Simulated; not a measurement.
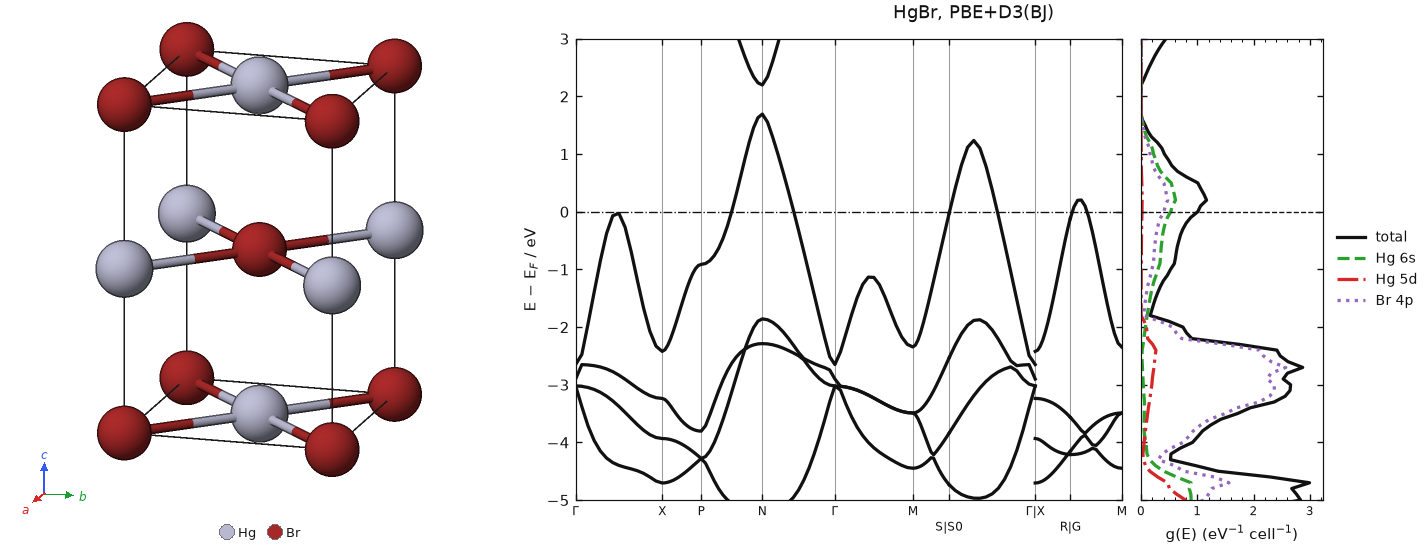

Band structure and density of states of HgBr, space group I4/mmm, 2 atoms in the cell, beside the structure. Level of theory: DFT PBE+D3(BJ), scalar-relativistic, plane waves, PAW, no spin polarisation, 18×18×18 k mesh, 420 eV cutoff, Gaussian smearing of 0.1 eV. Energies are counted from the Fermi level. The partial curves are projected on Löwdin-orthogonalised atomic shells.

A metal: 1 band crosses the Fermi level along this path. The density of states at the Fermi level is about 0.98 per eV and cell (mean within 0.25 eV), or 0.49 per atom. By projected weight, the states within 0.3 eV of the Fermi level are Hg 6s (55 %) and Br 4p (40 %).

The structure is an invented one, so it need not be a known or stable phase. Spin-orbit coupling is left out, which matters for Hg.

The PBE+D3(BJ) single point behind this (2 atoms in its input) took 52 s on one thread of Arm Neoverse V2, with a peak memory of 0.85 GiB. The host was shared, and the program was a development build.
